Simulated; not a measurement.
System: TaO₂, space group P-3m1 (No. 164) (cell built by us, not taken from a database).

Structure:
```
CELL_PARAMETERS angstrom
3.05811 0.00000 0.00000
-1.52906 2.64840 0.00000
0.00000 0.00000 4.86591
ATOMIC_POSITIONS crystal
Ta 0.00000 0.00000 0.00000
O 0.33333 0.66667 0.22153
O 0.66667 0.33333 0.77847
```

Method: fixed-spin-moment curve at fixed atoms: the total collinear moment of the cell is held, energies count from the lowest point of the curve, pressure is positive in compression; plane-wave DFT of a periodic cell. Level: r2SCAN, collinear spin.

```tsv
setting	value
cell charge	0 e
exact exchange fraction	0
potentials	PAW default
wave cutoff	500 eV
k mesh	18x18x10
k shift	none
occupation rule	Gaussian
occupation width	0.1 eV
```

Describe the result: the energy above the lowest, pressure and largest site moment against held cell moment. The held cell moment takes the values 0.00, 0.25, 0.50, 0.75, 1.00, 1.25, 1.50, 1.75, 2.00 μB.

The energy above the lowest is 8 meV/atom at held cell moment 0.00 μB and 843 meV/atom at 2.00 μB; the lowest computed point is at held cell moment 0.75 μB (0 meV/atom). The pressure rises from −0.6 GPa at held cell moment 0.00 μB to 11.5 GPa at 2.00 μB, and changes sign near 0.64 μB. The largest site moment rises from 0.000 μB at held cell moment 0.00 μB to 0.568 μB at 2.00 μB.

```json
{"held cell moment (μB)": "0.00", "energy above the lowest (meV/atom)": "8", "pressure (GPa)": "-0.6", "largest site moment (μB)": "0.000"}
{"held cell moment (μB)": "0.25", "energy above the lowest (meV/atom)": "5", "pressure (GPa)": "-0.5", "largest site moment (μB)": "0.104"}
{"held cell moment (μB)": "0.50", "energy above the lowest (meV/atom)": "1", "pressure (GPa)": "-0.3", "largest site moment (μB)": "0.200"}
{"held cell moment (μB)": "0.75", "energy above the lowest (meV/atom)": "0", "pressure (GPa)": "0.2", "largest site moment (μB)": "0.295"}
{"held cell moment (μB)": "1.00", "energy above the lowest (meV/atom)": "4", "pressure (GPa)": "0.8", "largest site moment (μB)": "0.391"}
{"held cell moment (μB)": "1.25", "energy above the lowest (meV/atom)": "194", "pressure (GPa)": "3.3", "largest site moment (μB)": "0.436"}
{"held cell moment (μB)": "1.50", "energy above the lowest (meV/atom)": "397", "pressure (GPa)": "5.9", "largest site moment (μB)": "0.480"}
{"held cell moment (μB)": "1.75", "energy above the lowest (meV/atom)": "614", "pressure (GPa)": "8.6", "largest site moment (μB)": "0.522"}
{"held cell moment (μB)": "2.00", "energy above the lowest (meV/atom)": "843", "pressure (GPa)": "11.5", "largest site moment (μB)": "0.568"}
```

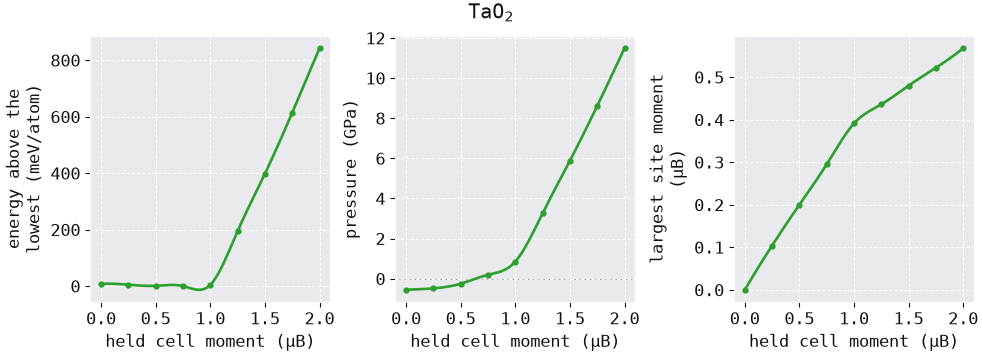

Limits of the calculation: one run started without moments; not tested for a lower state.

Time and hardware: 9 timed runs behind this (r2SCAN single point; inputs of 3 atoms) needed 32 to 83 s of wall time each (median 73 s), on one thread of Arm Neoverse V1. Launch command: `dft run input.yaml --threads 1 --pin off --max-ram 2560MiB --backend cpu --events-out ev --progress --plain --runs-dir out`. The hosts were shared, so the times are rough. The program was a development build.
